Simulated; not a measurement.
# Single-point calculation of ZnSe (part 1 of 2)

System: ZnSe (4 atoms in the cell).
Method: DFT, HSE06, plane waves, PAW, no spin polarisation (unnamed code).

The structure was built on a prototype by a generator. The geometry comes from this level: r2SCAN.

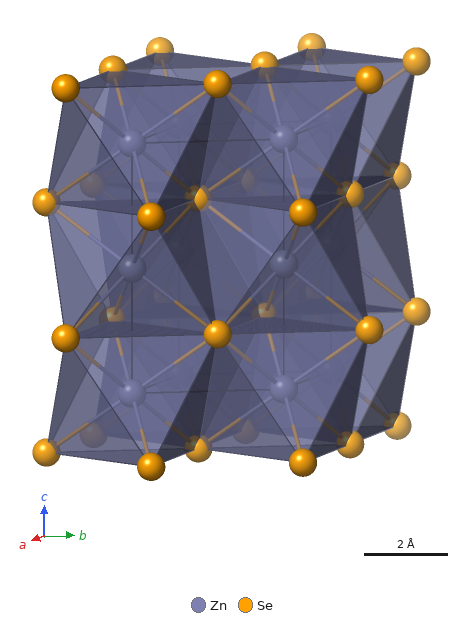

The input geometry (polyhedral view of the cell of the calculation, seen slightly off an axis; polyhedra are completed across the faces of the cell). An atom can appear more than once, as a periodic image.

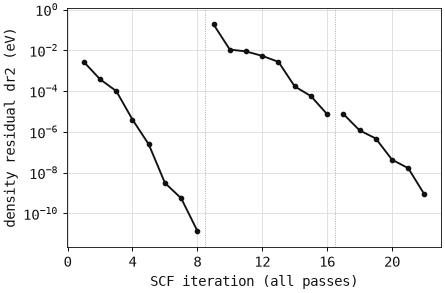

Convergence of the self-consistent field: density residual dr2 against the SCF iteration. The run starts with a semilocal functional; after that each stretch between dotted lines is one SCF of the hybrid functional between two exact rebuilds of the exchange operator by the outer loop. Early passes are stopped at a loose threshold. The passes take 8, 8 and 6 iterations.

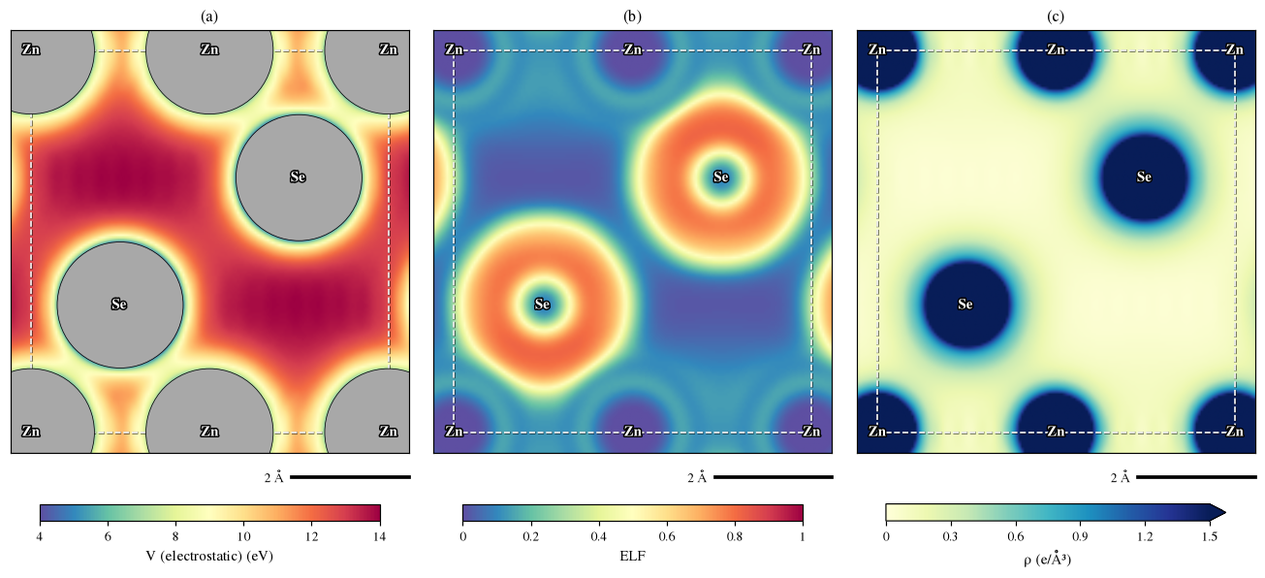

(a) electrostatic potential energy of an electron; (b) ELF; (c) valence charge density (pseudo) on the (110) plane of the conventional cell. Grey discs, where drawn, cover atomic cores. Zn–Se (2.67 Å): ρ is about 0.31 e/Å³ halfway, with its minimum of 0.27 e/Å³ about 1.2 Å from Zn; the ELF peaks at about 0.80 in the valence shell of Se, 0.9 Å from its nucleus, and drops to about 0.15 between the two atoms. Away from the nuclei the density in this plane falls to 0.02 e/Å³ at its lowest. Outside the cores the potential energy rises away from the atoms and is highest about 2.2 Å from the nearest atoms; outside the discs it spans about 9 eV, and its zero is arbitrary. In a PAW calculation such maps are meaningful between the atoms, not at the nuclei.

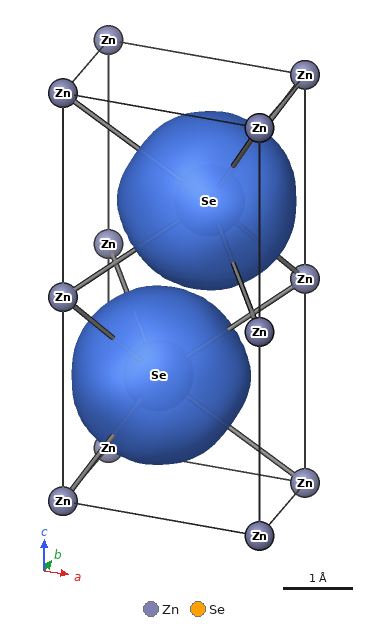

Isosurface of the electron localisation function at 0.6 (blue), seen slightly off an axis. Core shells and regions of very low density are left out. Sticks mark near contacts. The outline is the cell set on symmetry axes. Along the contacts the grid gives the following. Zn–Se (2.67 Å): the ELF peaks at about 0.80 in the valence shell of Se, 0.9 Å from its nucleus, and drops to about 0.15 between the two atoms.

These pictures come from the run below.

### The input
```yaml
crystal:
  lattice:
    - [3.7796699664, 0.0, 0.0]
    - [-1.8898349832, 3.2732902088, 0.0]
    - [0.0, 0.0, 6.131899886]
  atoms:
    - { symbol: Zn, position: [0.0, 0.0, 0.0] }
    - { symbol: Zn, position: [0.0, 0.0, 0.5] }
    - { symbol: Se, position: [0.3333333333, 0.6666666667, 0.25] }
    - { symbol: Se, position: [0.6666666667, 0.3333333333, 0.75] }
kpoints:
  mp_grid: { grid: [6, 6, 4] }
  band_path:
    path:
      - [0.0, 0.0, 0.0]
      - [0.5, 0.0, 0.0]
      - [0.3333333333, 0.3333333333, 0.0]
      - [0.0, 0.0, 0.5]
      - [0.5, 0.0, 0.5]
      - [0.3333333333, 0.3333333333, 0.5]
      - [0.2, 0.0, 0.0]
    npoints: 1
hamiltonian:
  xc: hse06
scf:
  occupations: { method: fermi_dirac, width: 0.02 }
  n_extra_bands: 5
output:
  forces: true
  stress: true
  eigenvalues: true
  write_density: true
  write_potential: true
  elf: true
  volumetric_format: npy
```

Launched with:
```bash
dft run input.yaml --threads 2 --pin off --max-ram 2211MiB --backend cpu --events-out ev --progress --plain --runs-dir out
```

### The program's output
```
Warning: output.stress: scf.convergence.dr2_threshold = 1e-7 eV (the SCF's general default) is looser than the 4e-10 eV advised for a printed stress (1e-10 eV for each atom of the cell: 4). What an SCF threshold leaves in a stress goes as its square root, and in the free energy as the threshold itself, and one threshold admits the most on a small cell: of the crystals measured, under no hybrid functional and no lock of the moments, on runs that ended without the residual-converged pass, on stresses that held no estimate of that error, the worst erred by over 100 MPa in a component at 1e-7 eV an atom and by under 5 at 1e-10. Set scf.convergence.dr2_threshold to 4e-10 eV or tighter. The threshold is an SCF's pass mark: one that does not reach it within its budget of iterations ends unconverged, or closes short of it on a stop that the run arms, and scf.convergence.dr2_threshold's page says what that costs each kind of run
Warning: output.stress: scf.exx.energy_threshold = 1e-6 eV is looser than the 4e-8 eV advised for a stress under a hybrid functional (1e-8 eV for each atom of the cell: 4). Every SCF of the exchange loop can meet its threshold on dr2 while the loop round them stops early: no threshold on dr2 bounds what that leaves in the stress. Set scf.exx.energy_threshold to 4e-8 eV or tighter. The threshold is the loop's pass mark: a loop that does not reach it within its budget of cycles ends unconverged, and scf.exx.energy_threshold's page has the law
scf.n_extra_bands = 5 over 28 filled bands (N_el = 56.0): the run solves 33 bands
Engine: dft, aarch64-unknown-linux-gnu
Pseudopotentials: kind: paw
Pseudopotential: Zn, paw, valence charge 12, recommended cutoff 420 eV (normal), Zn.paw
Pseudopotential: Se, paw, valence charge 16, recommended cutoff 420 eV (normal), Se.paw
Functional definition: HSE06
  parameter a = 0.25
  parameter omega = 0.11/bohr
  exchange = pbe_x - a*pbe_x_sr(omega) + a*exact_x_sr(omega)
  correlation = pbe_c
Crystal: 4 atoms, lattice volume = 75.864 Å³
Basis set: ecut = 420 eV, 1473 PW (Γ), exchange–correlation on 54×54×90 points (8 copies of the dense FFT grid, shifted against one another)
Bands: 33, of which v1, the nominal top of the filled ones, is band 28 counted from 1 (27 counted from 0)
Symmetry: 24 space group operations
Space group: P63/mmc (ITA 194), of the structure as read, at distance tolerance 4.2e-5 Å
k-points: 21 of 144
Non-local potential: Zn, projectors of the file, l = 0: 2, l = 1: 2, l = 2: 3, l = 3: 1
Non-local potential: Se, projectors of the file, l = 0: 2, l = 1: 2, l = 2: 3, l = 3: 1
PAW form: soft (Blöchl's): semilocal exchange-correlation on the pseudo side does not see the compensation charge
PAW frozen core: Zn, regenerated for the run's functional, and the local potential with it (the file was generated under x = pbe(κ = 0.804, μ = 0.2195149727645171), c = pbe(β = 0.06672455060314922))
PAW frozen core: Se, regenerated for the run's functional, and the local potential with it (the file was generated under x = pbe(κ = 0.804, μ = 0.2195149727645171), c = pbe(β = 0.06672455060314922))
PAW one-centre angular grid: Zn, 590 points (default); XC on 64 Gauss nodes
PAW one-centre angular grid: Se, 590 points (default); XC on 64 Gauss nodes
Initial density: superposition of atomic densities (neutral atoms: chi_scale 0, normalization atom), corrected by the library's trained network
Initial wavefunctions: pseudopotential atomic-orbital guess
Functional: x = pbe(κ = 0.804, μ = 0.2195149727645171), c = pbe(β = 0.06672455060314922), warm-up for x = pbe(κ = 0.804, μ = 0.2195149727645171) + 0.25 (exact − pbe) at short range (hse, ω = 0.20786987370883472 Å⁻¹), c = pbe(β = 0.06672455060314922); HSE06 as pw.x's `hse` composes it (authors' and Libxc's form: `xc: wpbeh`)
SCF iter   1: F=—  HF=-17577.773608 eV  |F-HF|=—  |Δ(HF+E_count)|=         —  Δρ=2.22e-3  dr2=2.69e-3  ethr=1.77e-3  ⟨swp⟩=7.4  Hψ=2798  notcnv=0
preconditioner: auto → none  [insulator: Δε(μ)=0.498 eV  Ē_g=10.648 eV  σ=0.020 eV  W_gap=0.68  n_scr=22 (ndim 8)  ℏωp=25.6 eV  f_vac=0.013  D(μ)=0.95/eV (n_scr^D=2)]
SCF iter   2: F=—  HF=-17577.773209 eV  |F-HF|=—  |Δ(HF+E_count)|=   3.99e-4  Δρ=7.50e-4  dr2=3.79e-4  ethr=4.81e-6  ⟨swp⟩=4.5  Hψ=2138  notcnv=0  defer=3
SCF iter   3: F=—  HF=-17577.773230 eV  |F-HF|=—  |Δ(HF+E_count)|=   2.14e-5  Δρ=5.23e-4  dr2=1.00e-4  ethr=6.78e-7  ⟨swp⟩=4.1  Hψ=1922  notcnv=0  defer=2
iter 4 solved again at ethr=7.12e-9 eV; its pass at ethr=1.79e-7 eV (dr2=3.99e-6 eV) is discarded
SCF iter   4: F=—  HF=-17577.773221 eV  |F-HF|=—  |Δ(HF+E_count)|=   9.30e-6  Δρ=1.28e-4  dr2=3.98e-6  ethr=7.12e-9  ⟨swp⟩=3.7  Hψ=3229  notcnv=0  defer=1
SCF iter   5: F=—  HF=-17577.773231 eV  |F-HF|=—  |Δ(HF+E_count)|=   9.81e-6  Δρ=3.04e-5  dr2=2.45e-7  ethr=7.11e-9  ⟨swp⟩=3.1  Hψ=1530  notcnv=0  defer=1
SCF iter   6: F=—  HF=-17577.773231 eV  |F-HF|=—  |Δ(HF+E_count)|=   5.96e-7  Δρ=2.80e-6  dr2=3.10e-9  ethr=4.38e-10  ⟨swp⟩=3.9  Hψ=1703  notcnv=0  defer=1
SCF iter   7: F=—  HF=-17577.773231 eV  |F-HF|=—  |Δ(HF+E_count)|=   5.69e-9  Δρ=7.56e-7  dr2=5.53e-10  ethr=5.54e-12  ⟨swp⟩=4.0  Hψ=2136  notcnv=0  defer=1
SCF iter   8: F=-17577.773231 eV  HF=-17577.773231 eV  |F-HF|=1.46e-11  |Δ(HF+E_count)|=   1.14e-9  Δρ=1.83e-7  dr2=1.38e-11  ethr=1.00e-12  ⟨swp⟩=4.3  Hψ=1984  notcnv=0
SCF 1 converged in 8 iterations: F = -17577.773231 eV  dr2 = 1.38e-11
  greatest PAW one-centre occupation: 1.000 electrons in one spin orbital (limit 2), on the Se atom at site 3 (counted from 0), in its partial waves of l = 2
Initial density: handed on by an earlier stage of this run
Initial wavefunctions: those handed on with the density
Functional: x = pbe(κ = 0.804, μ = 0.2195149727645171) + 0.25 (exact − pbe) at short range (hse, ω = 0.20786987370883472 Å⁻¹), c = pbe(β = 0.06672455060314922); HSE06 as pw.x's `hse` composes it (authors' and Libxc's form: `xc: wpbeh`)
Exchange kernel: α = 0.2500, screened, ω = 0.2079 Å⁻¹, Wigner–Seitz truncation, v(0) = 1046.5571 eV·Å³, q-mesh 6×6×4, nearest image of the exchange supercell L = 22.68 Å, pair-density grid 18×18×30, without the augmentation charges, whose exchange is taken in its separable form by FFT convolution over the k-point mesh (sized by the pseudopotential files, 24×24×45 at the most), smooth part of the exact exchange by density-matrix convolution
Frozen-core exchange: fock
iter 1 solved again at ethr=2.49e-4 eV; its pass at ethr=1.00e-1 eV (dr2=1.39e-1 eV) is discarded
SCF iter   1: F=—  HF=-17581.060441 eV  |F-HF|=—  |Δ(HF+E_count)|=         —  Δρ=2.24e-2  dr2=1.85e-1  ethr=2.49e-4  ⟨swp⟩=4.0  Hψ=3428  notcnv=0
preconditioner: auto → none  [insulator: Δε(μ)=0.369 eV  Ē_g=13.112 eV  σ=0.020 eV  W_gap=1.00  n_scr=22 (ndim 8)  ℏωp=25.6 eV  f_vac=0.012  D(μ)=0.00/eV (n_scr^D=0)]
SCF iter   2: F=—  HF=-17580.997118 eV  |F-HF|=—  |Δ(HF+E_count)|=   6.33e-2  Δρ=2.58e-3  dr2=1.08e-2  ethr=2.49e-4  ⟨swp⟩=4.0  Hψ=1979  notcnv=0
SCF iter   3: F=—  HF=-17580.989778 eV  |F-HF|=—  |Δ(HF+E_count)|=   7.34e-3  Δρ=3.79e-3  dr2=8.82e-3  ethr=1.15e-5  ⟨swp⟩=4.0  Hψ=2090  notcnv=0
SCF iter   4: F=—  HF=-17580.989526 eV  |F-HF|=—  |Δ(HF+E_count)|=   2.52e-4  Δρ=1.37e-3  dr2=5.31e-3  ethr=7.93e-6  ⟨swp⟩=3.0  Hψ=1512  notcnv=0
SCF iter   5: F=—  HF=-17581.022941 eV  |F-HF|=—  |Δ(HF+E_count)|=   3.34e-2  Δρ=2.42e-3  dr2=2.70e-3  ethr=1.49e-6  ⟨swp⟩=4.2  Hψ=2474  notcnv=0
SCF iter   6: F=—  HF=-17581.021945 eV  |F-HF|=—  |Δ(HF+E_count)|=   9.96e-4  Δρ=4.30e-4  dr2=1.69e-4  ethr=1.49e-6  ⟨swp⟩=4.0  Hψ=1856  notcnv=0
SCF iter   7: F=—  HF=-17581.022455 eV  |F-HF|=—  |Δ(HF+E_count)|=   5.10e-4  Δρ=3.33e-4  dr2=5.67e-5  ethr=1.43e-7  ⟨swp⟩=4.0  Hψ=1773  notcnv=0
SCF iter   8: F=-17581.022437 eV  HF=-17581.022437 eV  |F-HF|=2.17e-7  |Δ(HF+E_count)|=   1.80e-5  Δρ=2.98e-5  dr2=7.33e-6  ethr=8.89e-8  ⟨swp⟩=3.0  Hψ=1581  notcnv=0
SCF 2 stopped early in 8 iterations: F = -17581.022437 eV  dr2 = 7.33e-6
hybrid outer 1: dexx = +3.685e-2 eV, tail = 2.12e-4 eV
Exchange kernel: α = 0.2500, screened, ω = 0.2079 Å⁻¹, Wigner–Seitz truncation, v(0) = 1046.5571 eV·Å³, q-mesh 6×6×4, nearest image of the exchange supercell L = 22.68 Å, pair-density grid 18×18×30, without the augmentation charges, whose exchange is taken in its separable form by FFT convolution over the k-point mesh (sized by the pseudopotential files, 24×24×45 at the most), smooth part of the exact exchange by density-matrix convolution
Frozen-core exchange: fock
```

Run time: the HSE06 single point behind this (4 atoms in its input) took 4.7 min of wall time on 2 threads of Arm Neoverse N1, with a peak memory of 2 GiB. The host was shared with other jobs. The unnamed code was a development build.
